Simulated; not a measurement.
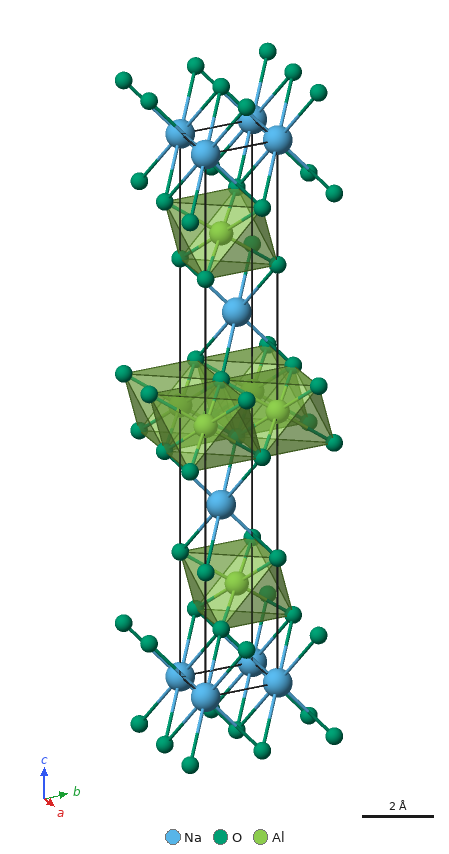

Polyhedral drawing of the structure, looking slightly off an axis. The drawn cell (a repeat of the simulation cell) is drawn as a box. Some neighbours outside the box are added.

NaAlO$_{2}$, a = 2.866 Å, b = 2.830 Å, c = 15.841 Å, α = 90.00°, β = 90.00°, γ = 118.78°. Strictly the space group is P-1 (No. 2, within 0.01 Å). It is a distorted form of a rhombohedral (trigonal R) structure, space group R-3m (No. 166) within 0.25 Å: α-NaFeO₂ type. Provenance: a structure type filled with these elements by a generator (whether the compound takes this form wasn't checked). The cell was then strained or its atoms displaced on purpose. An electronic-structure calculation with the program was run on it.

This one geometry was computed with an electronic-structure code (DFT, plane waves, PAW) at three levels of theory: r2SCAN, HSE06 and PBE. It was relaxed with r2SCAN and then strained.

Which level gives the highest pressure at this volume, and what does that say about its equilibrium volume?

Answer. Highest: PBE (6.3 GPa), which points to the largest equilibrium volume. Lowest, with the smallest volume: r2SCAN (0.1 GPa) and HSE06 (0.0 GPa). Levels within 0.5 GPa of each other can't be told apart.

How does the band gap change with the level of theory?

Answer. PBE: a gap of 5.06 eV, direct; r2SCAN: a gap of 5.86 eV, direct; HSE06: a gap of 6.81 eV, direct.

Collect the results in a table.

Answer.
| level | cutoff (eV) | k-mesh of the run's cell | gap (eV) | pressure (GPa) |
| --- | --- | --- | --- | --- |
| r2SCAN | 500 | 10×10×10 | 5.86 | 0.1 |
| HSE06 | 420 | 8×8×8 | 6.81 | 0.0 |
| PBE | 420 | 10×10×10 | 5.06 | 6.3 |

Gaps are taken on the k-mesh or band path of each run.

Wall-clock times with 4 atoms in the input: PBE single point, 2.2 s; r2SCAN single point, 6.2 s; HSE06 single point, 78 s. They ran on 4 threads of AMD EPYC 9R45 (Zen 5). Launch command: `dft run input.yaml --threads 4 --pin off --max-ram 3686MiB --backend cpu --events-out ev --progress --plain --runs-dir out`. Each time covers all that its run computed. The hosts were shared, and the program was a development build.
